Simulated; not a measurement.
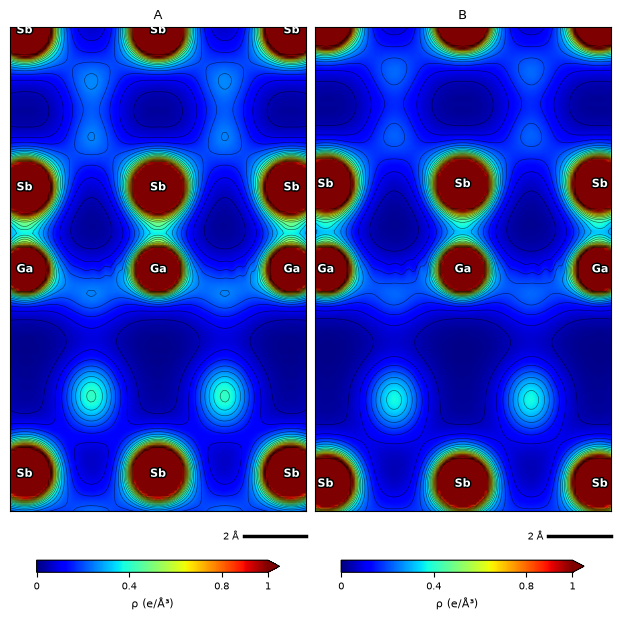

GaSb3. The valence pseudo-density of two cells that differ in size and shape, on the (010) plane of each (indices in the axes of the calculation cell), at one length scale and on one colour scale; one has 28.2 and the other 31.0 Å³ an atom.

Space group P3m1; a generated structure, not necessarily the stable one.

Computed with an electronic-structure code, DFT PBE, scalar-relativistic, plane waves, PAW.

The density is the valence pseudo-density of a PAW calculation; it isn't the true density close to the nuclei.

The larger cell:

```
CELL_PARAMETERS angstrom
4.39726 0.00000 0.00000
-2.19863 3.80814 0.00000
0.00000 0.00000 14.81559
ATOMIC_POSITIONS crystal
Ga 0.33333 0.66667 0.06491
Ga 0.66667 0.33333 0.30755
Sb 0.00000 0.00000 0.99967
Sb 0.33333 0.66667 0.24911
Sb 0.66667 0.33333 0.49265
Sb 0.00000 0.00000 0.59276
Sb 0.33333 0.66667 0.74034
Sb 0.66667 0.33333 0.84400
```

The smaller cell: a = 4.281 Å, b = 4.281 Å, c = 14.224 Å, α = 90.00°, β = 90.00°, γ = 120.00°.

> Which is the denser cell? Describe the effect of the change.

Panel A is the smaller cell, by 9 % in volume. From the larger cell to the smaller, one Ga–Sb contact goes from 2.74 to 2.64 Å, and the density at its midpoint from 0.37 to 0.43 e/Å³; the pressure goes from 0.0 to 4.9 GPa.

Wall time of the runs with 8 atoms in the input: PBE fixed-volume relaxation, 2.3 min; PBE single point, 3.9 min. They ran on one thread of Intel Xeon 6975P-C (Granite Rapids). Launch command: `dft run input.yaml --threads 1 --pin off --max-ram 2560MiB --backend cpu --events-out ev --progress --plain --runs-dir out`. This isn't a like-for-like benchmark. The hosts were shared with other jobs. The program was a development build.
